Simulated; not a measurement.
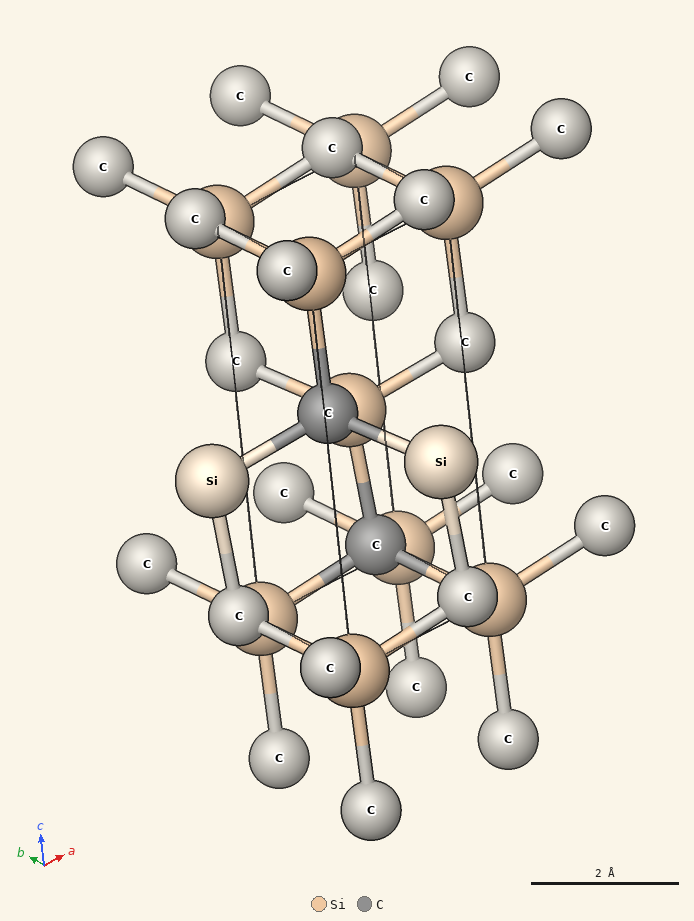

Structure drawing (ball-and-stick), viewed slightly off an axis. The lines enclose the unit cell; boundary atoms appear with their images. Bonded neighbours in the next cells are drawn too, in fainter colours. Cell: a = 3.07 Å, b = 3.10 Å, c = 5.44 Å, α = 74.37°, β = 75.74°, γ = 61.85°.

Shown is a known structure type with the cell strained and the atoms shaken on purpose, as it stood before any relaxation. A calculation with the program used it as input.

Caption:

Its composition is SiC. There is no symmetry operation other than the lattice translations (P1). It is a distorted form of a face-centred cubic structure, space group F-43m (No. 216) within 0.25 Å: zinc blende (sphalerite type). One cell contains 2 Si, 2 C, 4 atoms in all. Each Si is bonded to four C in a distorted tetrahedral arrangement at about 1.9 to 2.0 Å. The C atoms are each bonded to four Si in a distorted tetrahedral arrangement at about 1.9 to 2.0 Å. The bonds build a three-dimensional framework.

Method used: DFT, PAW plane waves, PBE. It ran with a basis cut at 420 eV, k-points about 0.36 Å⁻¹ apart, Fermi-Dirac smearing of 0.036 eV, no spin polarisation.

What is the electronic character?

A semiconductor at this level, with a gap of 1.57 eV on the k-mesh.

What are the atomic charges by Bader's partition?

Si +2.67 to +2.73 e; C -2.70 e.

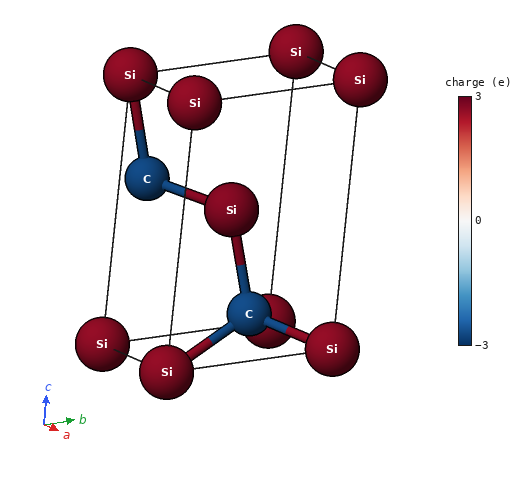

The atoms coloured by those charges. The run's cell of 4 atoms is drawn in a reduced setting, so axes and origin can differ from the first picture.

Can this geometry be taken as optimised?

No. The largest force is 1.70 eV/Å, on C. The pressure is -6.6 GPa, so the cell would contract. The stress isn't hydrostatic: its largest component is 10.6 GPa in size.

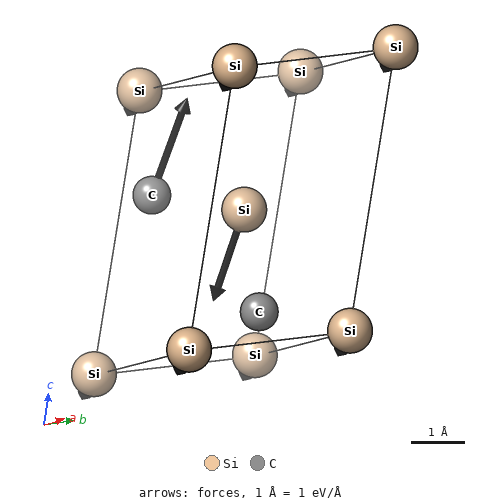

The forces as arrows. The run's cell of 4 atoms is drawn in a reduced setting, so axes and origin can differ from the first picture.

The run behind this (4 atoms in its input) took 49 s of wall time on 2 threads (processor not recorded). The program was a development build.
